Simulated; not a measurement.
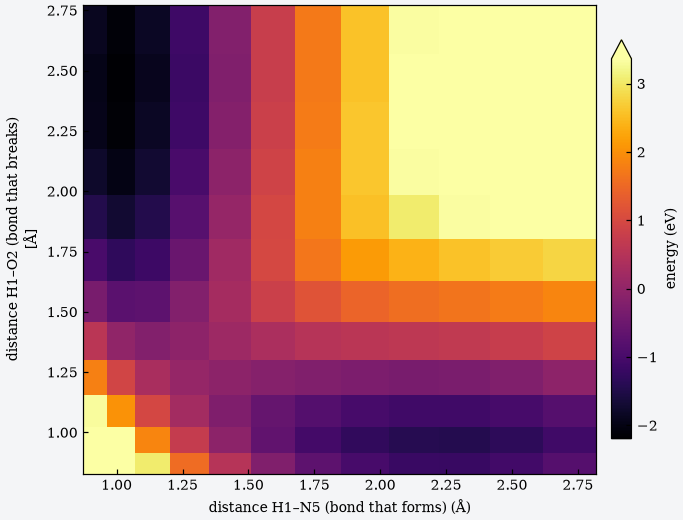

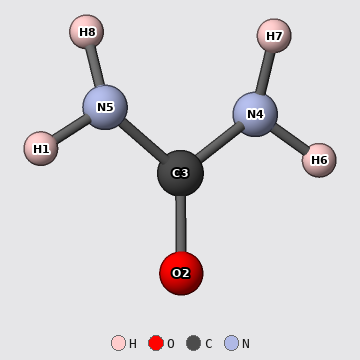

Energy landscape of the reacting system CH4N2O (one molecule; an intramolecular 1,3-shift). The first coordinate is: distance H1–N5 (bond that forms); the second: distance H1–O2 (bond that breaks). Relaxed at each point: all other coordinates. The grid has 12 × 12 points. Points are written as (first, second). Energies are in eV, from a guessed transition structure relaxed with its forming and breaking bonds held. Energies and slopes of some neighbouring points disagree (a jump in structure or state, or too coarse a mesh). The reference is spin-restricted, so regions where a bond is pulled apart into radicals lie too high. The calculation used RKS BHLYP-D4/def2-SVP.

In the figure: one coloured cell a grid point, one colour for all values above the top of the scale. The second picture is the structure at the lowest point.

Summarise what can be read from the map.

The lowest grid point is at (1.008 Å, 2.471 Å), −2.20 eV from a guessed transition structure relaxed with its forming and breaking bonds held. Some other grid points that lie below all their computed neighbours, which need not make them true minima: (2.319 Å, 0.963 Å) (0.75 eV higher). The highest grid point, (0.918 Å, 0.873 Å), lies 9.41 eV above the lowest.

The values on the grid:

```
second ↓, first →  0.918  1.008  1.132  1.273  1.426  1.590  1.762  1.941  2.127  2.319  2.516  2.718
            2.673  −1.87  −2.12  −1.84  −1.12  −0.20   0.78   1.71   2.57   3.33   3.99   4.47   4.93
            2.471  −1.97  −2.20  −1.89  −1.16  −0.22   0.77   1.72   2.58   3.34   4.00   4.54   4.98
            2.274  −1.94  −2.15  −1.85  −1.11  −0.18   0.81   1.76   2.61   3.36   4.00   4.53   4.83
            2.082  −1.77  −1.99  −1.70  −0.99  −0.08   0.89   1.80   2.62   3.33   3.87   4.14   4.30
            1.896  −1.46  −1.72  −1.47  −0.80   0.06   0.97   1.82   2.55   3.04   3.32   3.49   3.61
            1.717  −1.00  −1.31  −1.14  −0.56   0.20   0.99   1.68   2.13   2.40   2.57   2.69   2.80
            1.545  −0.34  −0.75  −0.71  −0.21   0.28   0.81   1.19   1.43   1.57   1.66   1.75   1.87
            1.381   0.57   0.00  −0.20  −0.06   0.16   0.37   0.50   0.58   0.62   0.66   0.75   0.89
            1.228   1.81   0.93   0.33   0.05  −0.08  −0.16  −0.24  −0.30  −0.33  −0.31  −0.23  −0.06
            1.087   3.31   2.03   0.96   0.24  −0.25  −0.60  −0.84  −1.01  −1.10  −1.10  −1.01  −0.81
            0.963   5.21   3.48   1.89   0.73  −0.08  −0.66  −1.05  −1.30  −1.43  −1.44  −1.34  −1.11
            0.873   7.21   5.07   3.05   1.56   0.51  −0.23  −0.71  −1.02  −1.18  −1.20  −1.08  −0.82
```

The input of one point:

```yaml
crystal:
  periodic: [false, false, false]
  atoms:
    - { symbol: H, position_ang: [-1.811605, 0.570616, -0.676107] }
    - { symbol: O, position_ang: [-0.710558, -1.540887, -0.016495] }
    - { symbol: C, position_ang: [-0.224805, -0.441815, 0.000324] }
    - { symbol: "N", position_ang: [1.095965, -0.279708, 0.312031] }
    - { symbol: "N", position_ang: [-0.900827, 0.719518, -0.270676] }
    - { symbol: H, position_ang: [1.551789, -1.102539, 0.66413] }
    - { symbol: H, position_ang: [1.425498, 0.586585, 0.697677] }
    - { symbol: H, position_ang: [-0.425559, 1.48823, -0.710881] }
basis:
  gaussian: { orbitals: def2-SVP }
hamiltonian:
  xc: { name: BHLYP }
  dispersion: d4
output:
  forces: true
relax:
  f_tol: 0.02
  max_steps: 50
  escape_saddle: false
  constraints: [{ distance: [0, 4] }, { distance: [0, 1] }]
scf:
  lower_state_search: "off"
```

The whole map (144 points run) took 35 min on 1 thread of Arm Neoverse V1, with other jobs on the host.
